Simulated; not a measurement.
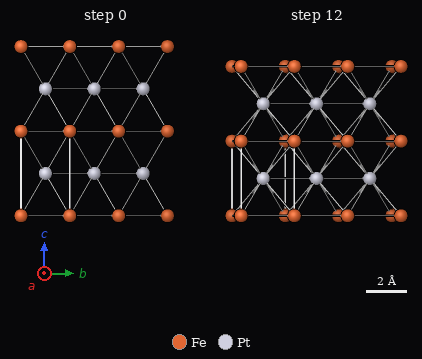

The structure of crystalline FePt (a generated structure, set up in Cmmm) (coarse preliminary run) before (left) and after (right) a relaxation, at one scale.

A ball-and-stick model of the cell of the calculation, repeated 1 × 3 × 2 with one cell outlined, seen along the a axis.

All numbers below come from DFT PBE, scalar-relativistic, plane waves, PAW.

Input file:
```yaml
crystal:
  lattice:
    - [1.50794792, -2.13256041, 0.0]
    - [1.50794792, 2.13256041, 0.0]
    - [0.0, 0.0, 4.26512081]
  atoms:
    - { symbol: Fe, position: [0.0, 0.0, 0.0], spin: 4.0 }
    - { symbol: Pt, position: [0.5, 0.5, 0.5] }
basis:
  ecutwfc: 420
kpoints:
  mp_grid: { grid: [8, 8, 4] }
hamiltonian:
  xc: pbe
scf:
  occupations: { method: gaussian, width: 0.1 }
  lower_state_search: "off"
output:
  forces: true
  stress: true
  eigenvalues: true
  populations: true
magnetization:
  spin_polarized: true
relax:
  adjacent_minimum: "off"
  f_tol: 0.04
  max_steps: 70
  cell: { stress_tol: 0.4 }
```

Run as
```bash
dft run input.yaml --threads 1 --pin off --max-ram 2560MiB --backend cpu --events-out ev --progress --plain --runs-dir out
```

Q: Describe what moved and what it gained.

A: The atoms keep their places relative to the cell (all moves are under 0.005 Å). Cell: a = b 2.612 → 2.726 Å (+4.4 %), c 4.265 → 3.763 Å (−11.8 %), γ 109.5° → 90.0°. Volume +2.0 %. Near-neighbour distances that change, for instance: Fe1–Pt2 3.016 → 2.694 Å, Fe1–Fe1 2.612 → 2.726 Å, Pt2–Pt2 2.612 → 2.726 Å, Fe1–Pt2 (another image) 2.612 → 2.694 Å. The space group (tolerance 0.01 Å) goes from Cmmm (No. 65) to P4/mmm (No. 123). Over 9 accepted moves (12 points after the start) the energy falls by 236 meV per atom. All forces vanish by symmetry, so only the cell relaxes. The pressure goes from 10.92 to 0.02 GPa. The line search rejected the trial step at point 9 of the run, counted from 0. At 2 points the geometry stayed and the basis and grid were re-selected for the new cell (energy shift of 27.8 meV per atom at most each time).

Time and hardware: the PBE cell relaxation behind this (2 atoms in its input) took 44 s (wall time) on one thread of Intel Xeon Platinum 8488C (Sapphire Rapids), with a peak memory of 0.41 GiB. The host was shared with other jobs. The program was a development build.
